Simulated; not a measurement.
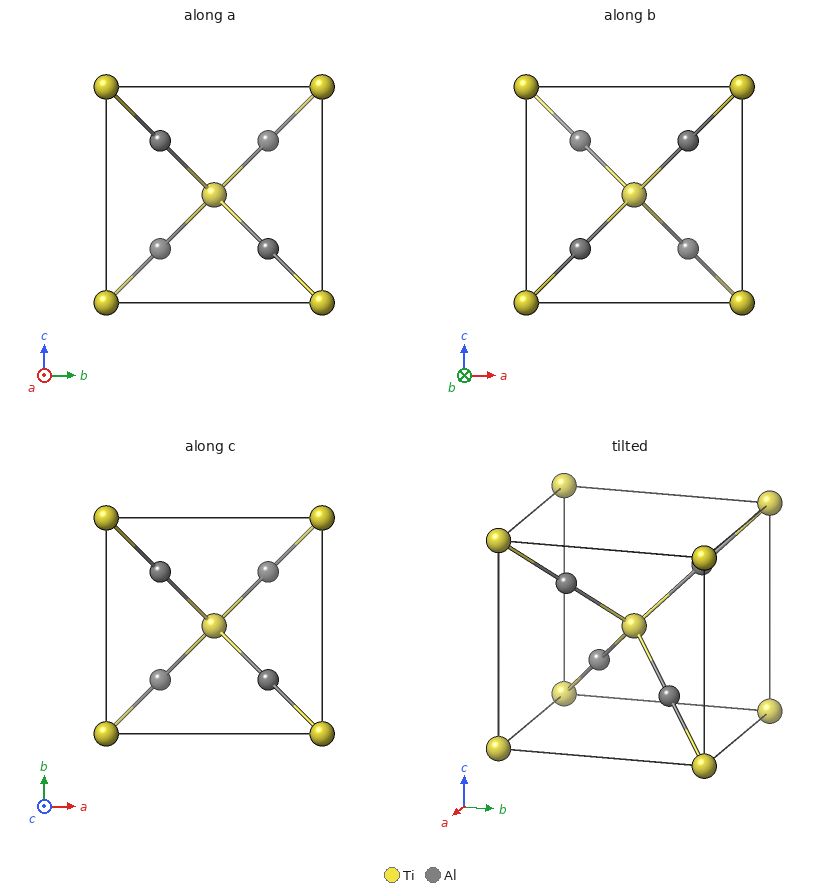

Ball-and-stick representation of a periodic structure, projected along the a axis, along the b axis, along the c axis and slightly off an axis. Thin lines show the conventional unit cell, with boundary atoms drawn in all their periodic places.

Lattice parameters: a = 6.0209 Å, b = 6.0209 Å, c = 6.0209 Å, α = 90.000°, β = 90.000°, γ = 90.000°.

Question: Give the structure in the form of a CIF in P1 with every atom of the cell.

Answer:
```cif
data_structure
_symmetry_space_group_name_H-M 'P 1'
_symmetry_Int_Tables_number 1
_cell_length_a 6.0209
_cell_length_b 6.0209
_cell_length_c 6.0209
_cell_angle_alpha 90.000
_cell_angle_beta 90.000
_cell_angle_gamma 90.000
_cell_volume 218.27
loop_
_atom_site_label
_atom_site_type_symbol
_atom_site_fract_x
_atom_site_fract_y
_atom_site_fract_z
_atom_site_occupancy
Ti1 Ti 0.0000 0.0000 0.0000 1
Ti2 Ti 0.5000 0.5000 0.5000 1
Al1 Al 0.2500 0.2500 0.2500 1
Al2 Al 0.2500 0.7500 0.7500 1
Al3 Al 0.7500 0.7500 0.2500 1
Al4 Al 0.7500 0.2500 0.7500 1
```

The structure was taken from a structure type filled with these elements by a generator (whether the compound takes this form wasn't checked). Atoms and cell were optimised with DFT PBE, scalar-relativistic, plane waves, PAW.

Cost: the PBE cell relaxation behind this (6 atoms in its input) needed 12 s on one thread of Intel Xeon 6975P-C (Granite Rapids), with a peak memory of 0.53 GiB. Launch command: `dft run input.yaml --threads 1 --pin off --max-ram 2560MiB --backend cpu --events-out ev --progress --plain --runs-dir out`. The host was shared with other jobs. The program was a development build.
